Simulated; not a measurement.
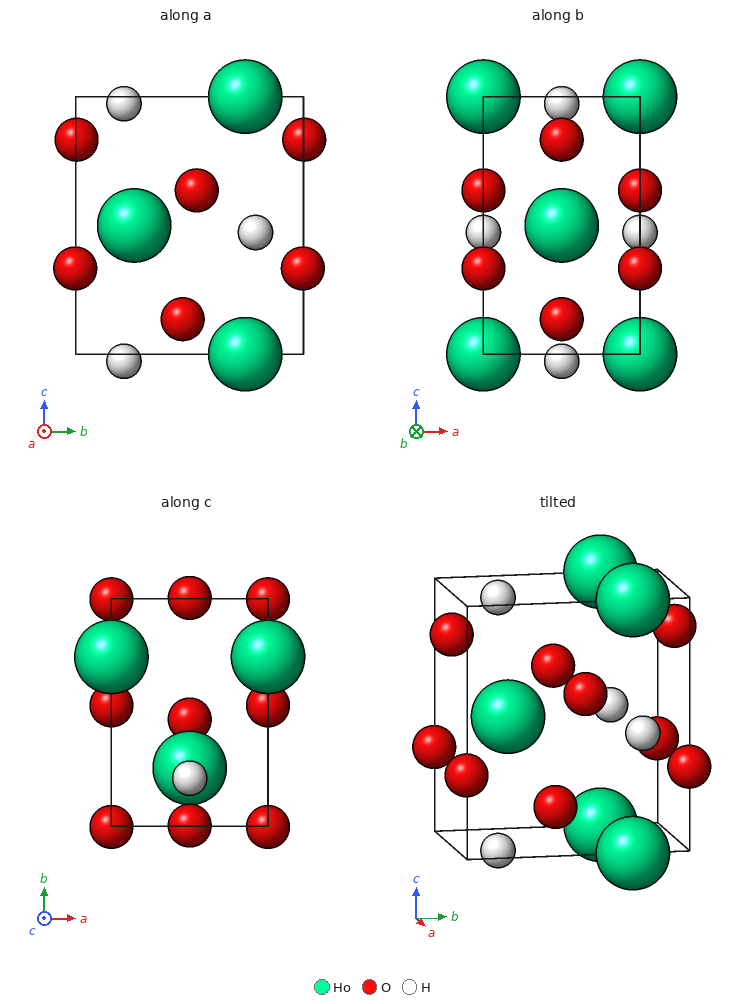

This spheres-only model is shown along the a axis, along the b axis, along the c axis and slightly off an axis. The wireframe shows the conventional unit cell.

Lattice parameters: a = 3.294 Å, b = 4.787 Å, c = 5.416 Å, α = 90.00°, β = 90.00°, γ = 90.00°. Put a along x and b in the xy plane.

### Put the structure into a POSCAR file, with free fractional coordinates to two decimals.

```
Ho O H
1.0
     3.294    0.000    0.000
     0.000    4.787    0.000
     0.000    0.000    5.416
Ho O H
2 4 2
Direct
  0.00 0.74 0.00
  0.50 0.26 0.50
  0.00 0.53 0.64
  0.50 0.47 0.14
  0.00 0.00 0.33
  0.50 0.00 0.83
  0.00 0.79 0.47
  0.50 0.21 0.97
```

The structure is a generated cell, made by putting these elements into a known structure type (the compound may or may not exist in this form); no relaxation was done. A calculation with the program used it as input.

At this level of theory the cell isn't at rest (compressed, at 5 GPa), so its distances can differ from those at equilibrium, the more so the softer the solid.

The run behind this (8 atoms in its input) needed 77 s (wall time) on one thread (processor not recorded). The program was a development build.
